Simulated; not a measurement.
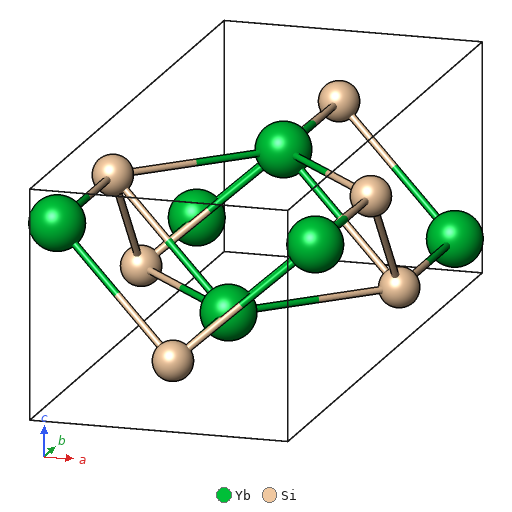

System: YbSi, space group Cmcm (No. 63) (cell built by us, not taken from a database). The picture shows the conventional cell.

Structure:
```
Yb Si
1.0
     2.13315   -5.20214    0.00000
     2.13315    5.20214    0.00000
     0.00000    0.00000    3.78780
Yb Si
2 2
Direct
  0.85893 0.14107 0.25000
  0.14107 0.85893 0.75000
  0.57273 0.42727 0.25000
  0.42727 0.57273 0.75000
```

How it was computed, with an electronic-structure code: plane-wave density functional theory, PAW datasets, Gaussian smearing 0.15 eV: harmonic lattice thermodynamics at fixed volume from displacements in the supercell given. Level: PBEsol, no spin polarisation.

| setting | value |
| --- | --- |
| PAW set | soft_2 |
| wave cutoff | 420 eV |
| symmetry use | detected |
| k mesh of unit cell | 8×8×10 |
| supercell | (2, 2, 2) |

Describe the result: the phonon free energy against temperature. The temperature takes the values 100, 200, 300, 400, 500, 600, 700, 800, 900, 1000 K.

The phonon free energy falls from 28 meV/atom at temperature 100 K to −399 meV/atom at 1000 K. The zero point phonon energy is 32.8 meV/atom.

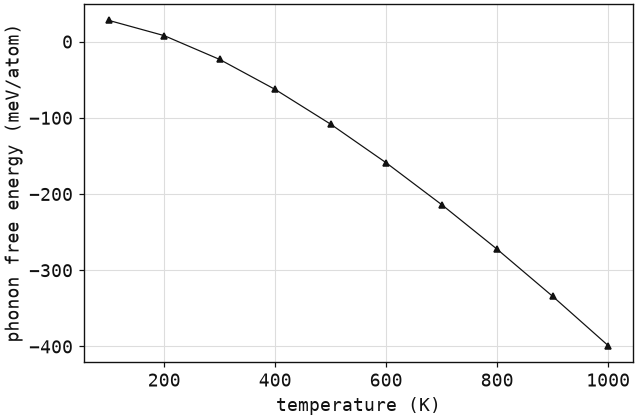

Keep in mind: a metal or a gap under 0.1 eV, low and unstable modes depend on mesh and smearing.

The PBEsol phonon run behind this needed 28 min of wall time on 4 threads of Arm Neoverse V2, with a peak memory of 7.2 GiB. Command: `dft run input.yaml --threads 4 --pin off --max-ram 8192MiB --backend cpu --events-out ev --progress --plain --runs-dir out`. The host was shared, so the time is rough. The program was a development build.
